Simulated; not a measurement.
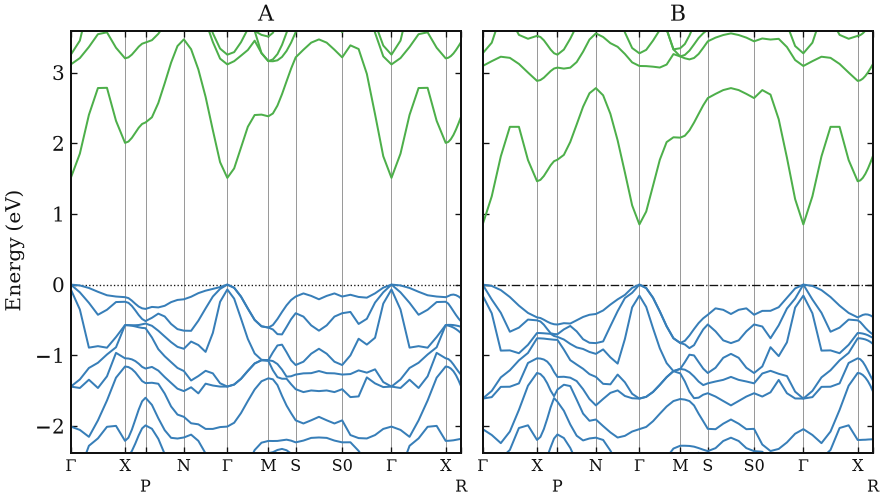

Band structures of two compounds with space group I-4 and 7 atoms in the cell that differ in one element, each in its own cell. Zero is the valence-band top, or the Fermi level for a metal. Computed with an electronic-structure code: DFT with PBE, PAW plane waves, no spin polarisation.

> Which panel is which compound? They are Al$_{2}$HgSe$_{4}$ and In$_{2}$HgSe$_{4}$.

A is Al$_{2}$HgSe$_{4}$; B is In$_{2}$HgSe$_{4}$. Gaps along the path: Al$_{2}$HgSe$_{4}$ 1.51 eV (direct), at 26.0 Å³ per atom; In$_{2}$HgSe$_{4}$ 0.85 eV (direct), at 28.1 Å³ per atom. Going from Al to the heavier In narrows the gap by 0.66 eV.

Al$_{2}$HgSe$_{4}$ and In$_{2}$HgSe$_{4}$: the structure was built from a prototype or by substitution, so it need not be a known phase. Al$_{2}$HgSe$_{4}$: the atoms aren't at rest in this cell (largest force 0.5 eV/Å), so the relaxed material can differ. In$_{2}$HgSe$_{4}$: the atoms aren't at rest in this cell (largest force 1.8 eV/Å), so the relaxed material can differ. Spin-orbit coupling is left out, which matters for Hg.

Of two timed runs behind this (inputs of 7 atoms), the shorter took 2 min of wall time and the longer 2.2 min, on one thread (processor not recorded). The program was a development build.
